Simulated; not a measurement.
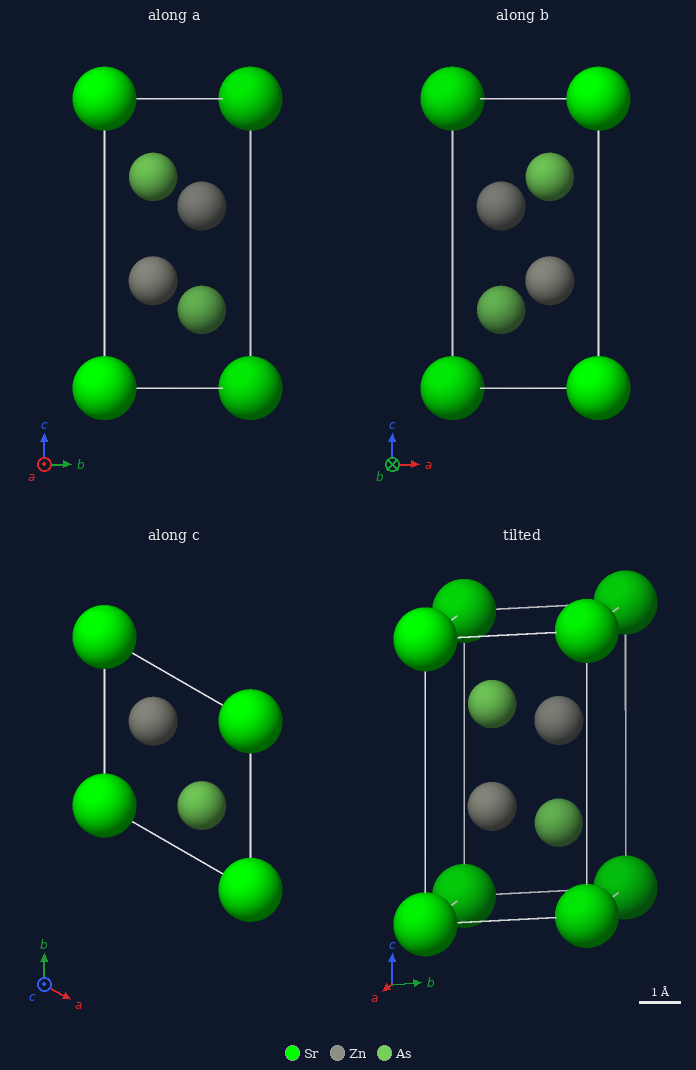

The crystal in a spheres-only representation, seen along the a axis, along the b axis, along the c axis and slightly off an axis. One conventional unit cell is framed, with atoms on its boundary repeated.

Lattice parameters: a = 4.1830 Å, b = 4.1830 Å, c = 7.1813 Å, α = 90.000°, β = 90.000°, γ = 120.000°.

Express the structure as a CIF in P1 with every atom of the cell, with free fractional coordinates to two decimals.

```cif
data_structure
_symmetry_space_group_name_H-M 'P 1'
_symmetry_Int_Tables_number 1
_cell_length_a 4.1830
_cell_length_b 4.1830
_cell_length_c 7.1813
_cell_angle_alpha 90.000
_cell_angle_beta 90.000
_cell_angle_gamma 120.000
_cell_volume 108.82
loop_
_atom_site_label
_atom_site_type_symbol
_atom_site_fract_x
_atom_site_fract_y
_atom_site_fract_z
_atom_site_occupancy
Sr1 Sr 0.00 0.00 0.00 1
Zn1 Zn 0.3333 0.6667 0.63 1
Zn2 Zn 0.6667 0.3333 0.37 1
As1 As 0.3333 0.6667 0.27 1
As2 As 0.6667 0.3333 0.73 1
```

The model was built from a structure type filled with these elements by a generator (whether the compound takes this form wasn't checked). What is shown is the relaxed result from DFT, PBEsol, plane waves, PAW.

Run time: the PBEsol relaxation behind this (5 atoms in its input) took 15 s of wall time on 4 threads of AMD EPYC 7R43 (Zen 3), with a peak memory of 0.56 GiB. The command was `dft run input.yaml --threads 4 --pin off --max-ram 7372MiB --backend cpu --events-out ev --progress --plain --runs-dir out`. The host was shared, and the program was a development build.
